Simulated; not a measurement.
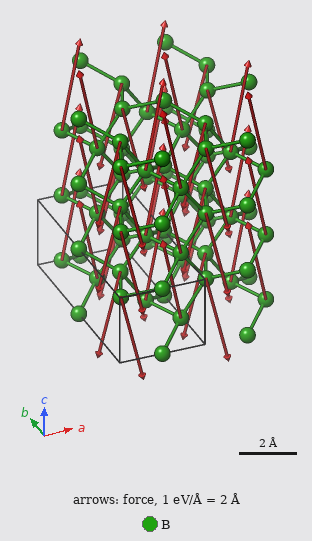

Starting geometry of crystalline B (a generated structure, set up in C222) (coarse preliminary run) with the computed forces as red arrows. The picture is a ball-and-stick view of the conventional cell (2 times the calculation's cell), repeated 2 × 1 × 3 with one cell outlined, seen from a free direction. Lengths and directions refer to the drawn axes.

These are results of DFT PBE, scalar-relativistic, plane waves, PAW, not measurements. Set-up: plane-wave cutoff 420 eV; k-point mesh 6 × 6 × 6; occupations gaussian; smearing width 0.1 eV; no spin polarisation; cell and atoms relaxed; force threshold 0.04 eV/Å; at most 70 steps.

Question: What follows when this structure is relaxed?

Answer: It isn't relaxed: the largest force vector, on B atoms, is 1.79 eV/Å. The final displacements have little in common with the starting forces (cosine between the two patterns 0.29). Over 14 accepted moves (18 points after the start) the energy falls by 805 meV per atom. The largest force component goes from 1.7 to 0.013 eV/Å. The pressure goes from 49.56 to 0.08 GPa. The line search rejected the trial steps at points 10, 12 of the run, counted from 0. At 2 points the geometry stayed and the basis and grid were re-selected for the new cell (energy shift of 40.7 meV per atom at most each time). The largest moves relative to the cell, 0.30 Å, are those of B atoms. Cell: a 3.268 → 4.441 Å (+35.9 %), b 7.399 → 5.117 Å (−30.8 %), c 2.666 → 3.102 Å (+16.3 %). Volume +9.3 %. Some distances before and after: B–B 2.504 → 1.799 Å, B–B 1.607 → 2.263 Å, B–B 2.449 → 1.828 Å, B–B 1.688 → 2.240 Å. Near contacts open: B–B (1.61 → 2.26 Å), B–B (1.69 → 2.24 Å). Bond angles that change, for instance: B–B–B 103.2° → 147.4°, B–B–B 93.6° → 66.1°, B–B–B 108.2° → 88.7°. The space group stays C222 (No. 21). The run took 2.7 min on 1 thread of Intel(R) Xeon(R) Processor @ 2.50GHz (Skylake/Cascade Lake) (shared host), peak memory 0.34 GiB.

Limits of the set-up: the k-point mesh may be coarse for a cell with partly filled bands.
